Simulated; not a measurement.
ZnF2 (space group Pmc2_1, No. 26): the input geometry of an electronic-structure calculation (not necessarily at equilibrium); the starting structure was generated, so it need not be a known form of this composition.

```
CELL_PARAMETERS angstrom
3.64562 0.00000 0.00000
0.00000 3.33318 0.00000
0.00000 0.00000 6.48391
ATOMIC_POSITIONS crystal
Zn 0.50000 0.34908 0.79267
Zn 0.50000 0.65092 0.29267
F 0.50000 0.88242 0.97882
F 0.50000 0.11758 0.47882
F 0.00000 0.49621 0.72846
F 0.00000 0.50379 0.22846
```

Describe how the polyhedra about Zn are linked (bonds: F–Zn below 2.4 Å).

Zn: ZnF5 square pyramid, sharing corners with eight neighbours.

They form a three-dimensional framework of corner-sharing square pyramids.

Centre to centre across a shared corner: 3.33 to 3.99 Å.

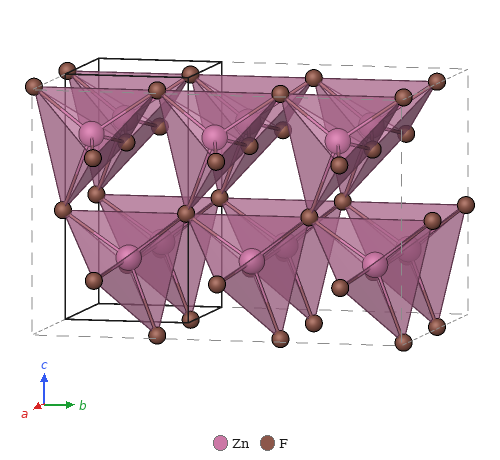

Polyhedra are drawn about Zn (bonds: F–Zn below 2.4 Å); other atoms are plain spheres.

Run time: the PBE single point behind this (6 atoms in its input) needed 2 min on one thread of Arm Neoverse V2, with a peak memory of 0.54 GiB. The host was shared with other jobs. The program was a development build.
